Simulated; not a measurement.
**Energy of Os along an even scaling of the cell**

System: Os (1 atom in the cell).
Method: DFT, BLYP, plane waves (420 eV) with PAW, scalar-relativistic, no spin polarisation.

The 6 runs differ only in the geometry, by an even scaling of the cell at fixed fractional positions.

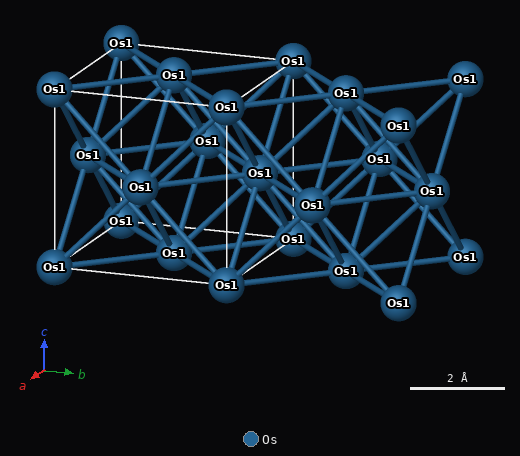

Figure 1. The structure of run 4 (ball-and-stick view of the cell 4 times as large as that of the calculation, set on its symmetry axes, repeated 1 × 2 × 1, seen slightly off an axis; atoms are numbered from 1 in the order of the input).

## Input of run 4
```yaml
crystal:
  lattice:
    - [0.0, 1.9825238314, 1.9825238314]
    - [1.9825238314, 0.0, 1.9825238314]
    - [1.9825238314, 1.9825238314, 0.0]
  atoms:
    - { symbol: Os, position: [0.0, 0.0, 0.0] }
hamiltonian:
  xc: blyp
  pseudopotentials:
    kind: paw
    paw:
      Os: "pseudopotentials/Os.paw"
basis:
  ecutwfc: 420
  fft_grid_basis: typed
kpoints:
  mp_grid: { grid: [16, 16, 16], shift: [0, 0, 0] }
magnetization:
  spin_polarized: false
scf:
  occupations: { method: fermi_dirac, width: 0.1 }
  lower_state_search: "off"
output:
  stress: true
```

Lattice vectors (Å) and fractional positions of run 4:
```
   0.000000    1.982524    1.982524
   1.982524    0.000000    1.982524
   1.982524    1.982524    0.000000
Os  0.000000  0.000000  0.000000
```

Run 5 differs from it as follows:
```diff
-    - [0.0, 1.9825238314, 1.9825238314]
-    - [1.9825238314, 0.0, 1.9825238314]
-    - [1.9825238314, 1.9825238314, 0.0]
+    - [0.0, 2.0076217341, 2.0076217341]
+    - [2.0076217341, 0.0, 2.0076217341]
+    - [2.0076217341, 2.0076217341, 0.0]
```

## Results, with one run withheld

| run | volume per atom (Å³) | free energy per atom, from the lowest run given (meV) | pressure (GPa) |
| --- | --- | --- | --- |
| 1 | 13.187 | 288.69 | 58.44 |
| 2 | 14.385 | 26.59 | 15.00 |
| 3 | 14.985 | 0.00 | −0.19 |
| 4 | 15.584 | 24.00 | −12.17 |
| 5 | 16.184 | ? | ? |
| 6 | 16.783 | 182.98 | −28.95 |

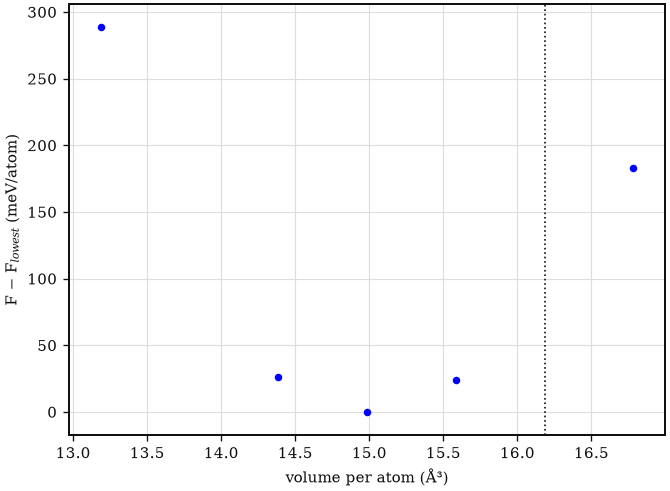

Figure 2. Free energy per atom of the runs given; the dotted line marks run 5.

What should run 5 give?

A cubic polynomial in V^(−2/3) (the Birch–Murnaghan form), fitted to the 5 runs given, misses them by at most 0.03 meV per atom. With x = V^(−2/3) − 0.16512 Å⁻², it reads F = 0.39477 + 1393.7 x + 1.3127e+06 x² + 3.6337e+06 x³ (meV per atom). At run 5 it gives 87.85 meV per atom, and the run itself gives 87.87. The slope of the fit gives a pressure −dF/dV of −21.59 GPa there, and the run prints −21.59 GPa. The fit has its minimum at 14.976 Å³ per atom, where V d²F/dV² gives 337 GPa: the bulk modulus at this level, since symmetry fixes the shape and the positions.

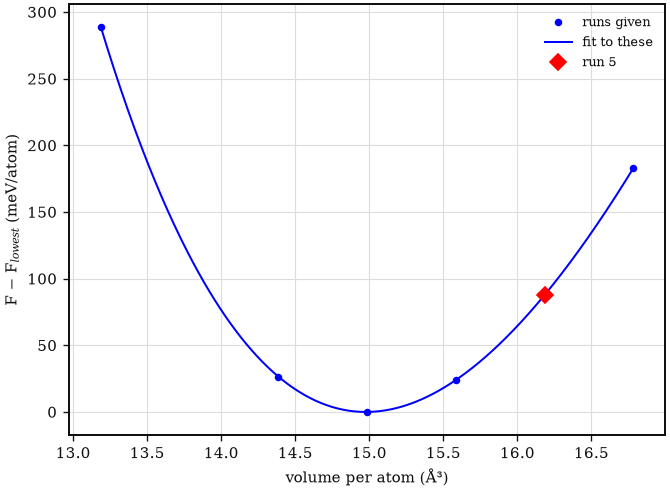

Figure 3. The fit and the withheld run.

## Output, shortened to warnings, some set-up lines, iterations and results (run 5)
```
Basis set: ecut = 420 eV, 331 PW (Γ), exchange–correlation on 40×40×40 points (8 copies of the dense FFT grid, shifted against one another)
Symmetry: 48 space group operations
k-points: 145 of 4096
Initial density: superposition of atomic densities (neutral atoms: chi_scale 0, normalization atom), corrected by the library's trained network
[...]
SCF iter   1: F=—  HF=-11409.220424 eV  |F-HF|=—  |Δ(HF+E_count)|=         —  Δρ=1.18e-2  dr2=2.14e-2  ethr=1.77e-3  ⟨swp⟩=5.0  Hψ=8877  notcnv=0
SCF iter   2: F=—  HF=-11409.216323 eV  |F-HF|=—  |Δ(HF+E_count)|=   4.10e-3  Δρ=6.24e-3  dr2=5.43e-3  ethr=1.34e-4  ⟨swp⟩=1.0  Hψ=2900  notcnv=0
SCF iter   3: F=—  HF=-11409.215443 eV  |F-HF|=—  |Δ(HF+E_count)|=   8.79e-4  Δρ=7.57e-4  dr2=8.12e-5  ethr=3.39e-5  ⟨swp⟩=2.1  Hψ=2225  notcnv=0
SCF iter   4: F=—  HF=-11409.215435 eV  |F-HF|=—  |Δ(HF+E_count)|=   8.90e-6  Δρ=8.26e-5  dr2=5.63e-7  ethr=5.08e-7  ⟨swp⟩=2.1  Hψ=2327  notcnv=0
SCF iter   5: F=-11409.215435 eV  HF=-11409.215435 eV  |F-HF|=1.32e-9  |Δ(HF+E_count)|=   4.57e-7  Δρ=6.16e-6  dr2=4.27e-9  ethr=3.52e-9  ⟨swp⟩=2.2  Hψ=2514  notcnv=0
SCF iter   6: F=-11409.215435 eV  HF=-11409.215435 eV  |F-HF|=2.18e-11  |Δ(HF+E_count)|=  4.73e-10  Δρ=5.66e-7  dr2=5.02e-11  ethr=2.67e-11  ⟨swp⟩=1.7  Hψ=5239  notcnv=0
SCF 1 converged in 6 iterations: F = -11409.215435 eV  dr2 = 5.02e-11
SCF converged after 6 iterations
Free energy (F): -11409.215435 eV
Harris-Foulkes:  -11409.215435 eV  (|F-HF|=2.18e-11)
Internal energy: -11409.181306 eV  (E = F + TS)
E sigma→0 (E₀):  -11409.198371 eV
Entropy (-TS):   -0.034129 eV (-34.129 meV/atom)
Fermi energy:    22.196854 eV
--- Per-component energies (eV) ---
  E_band       = -116.708333
  E_kinetic    = 558.676141
  E_local      = -929.501749  (includes V_loc(G=0)·N_el)
  E_nonlocal   = -3.481252
  E_hartree    = 370.949829
  E_xc         = -261.063808
  E_vxc        = -276.414947  (∫ρ·V_xc dr)
  E_paw        = -9040.283688  (= ΣΔE_a)
  E_vpaw       = -207.885905  (= ΣTr[D̂ρ^β])
  E_aug_tail   = -0.000052  (compensation charges beyond the density's cutoff)
  E_ewald      = -2104.631957
  E_core_change = 0.155230  (= ΣΔE_core)
  E_smearing   = -0.034129  (= −TS)
  E_closure    = -0.000000  (closes the sum)
  Σ components = -11409.215435   (vs F -11409.215435, Δ=0.00e0)
--- Stress (GPa, compression-positive) ---
      -21.589499       0.000000      -0.000000
        0.000000     -21.589499       0.000000
        0.000000      -0.000000     -21.589499
  P = ⅓ Tr σ = -21.5895 GPa (-215.895 kbar)
```

Notes: Spin–orbit coupling is left out, which matters for Os.

Run times: 6 timed runs behind this (BLYP equation of state) needed 0.74 to 0.81 s of wall time each (median 0.8 s), on 2 threads (processor not recorded). The program was a development build.
